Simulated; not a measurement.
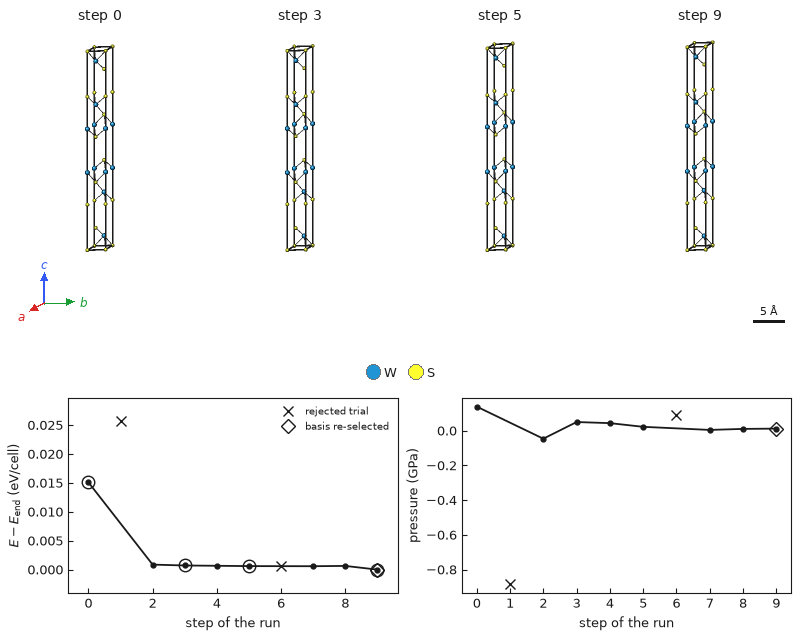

Frames of a relaxation of a crystal of W₂S₃ (built on the tetradymite_166 type), marked on the history of the run. The picture is a ball-and-stick view of the conventional cell (3 times the calculation's cell), seen slightly off an axis. Lengths and directions refer to the drawn axes.

Case: tetradymite type (R-3m, No. 166).

Method: DFT PBE, scalar-relativistic, plane waves, PAW. (plane-wave cutoff 420 eV; k-point mesh 12 × 12 × 12; occupations gaussian; smearing width 0.1 eV; no spin polarisation; cell and atoms relaxed; force threshold 0.01 eV/Å; at most 80 steps)

> What happens along the run?

Over 6 accepted moves (9 points after the start) the energy falls by 15.1 meV per cell of the calculation. The largest force component goes from 0.14 to 0.0026 eV/Å. Pressure: 0.14 GPa at the start and 0.01 GPa at the end. The line search rejected the trial steps at points 1, 6 of the run, counted from 0. The SCF was repeated once at an unchanged geometry on a basis and grid sized afresh for the cell, which shifted the energy by 0.6 meV per cell of the calculation at most. The largest moves relative to the cell, 0.12 Å, are those of S atoms. Largest moves by element: S 0.12 Å, W 0.07 Å. The drawn cell changes as follows: a = b 3.053 → 3.075 Å (+0.7 %), c 34.054 → 34.775 Å (+2.1 %); the volume changes by +3.5 %. Among the contacts that change: W–W 3.053 → 3.075 Å, S–W 2.628 → 2.612 Å. The space group stays R-3m (No. 166). The run took 9.2 min on 1 thread of Arm Neoverse N1, on a shared host, peak memory 0.63 GiB. Energy changes below include the shifts from bases selected anew. From step 0 to 3: S atoms move most (0.06 Å), volume +1.7 %, energy −14.4 meV per cell of the calculation. From step 3 to 5: S atoms move most (0.04 Å), volume +1.2 %, energy −0.1 meV per cell of the calculation. From step 5 to 9: S atoms move most (0.02 Å), volume +0.6 %, energy −0.6 meV per cell of the calculation.
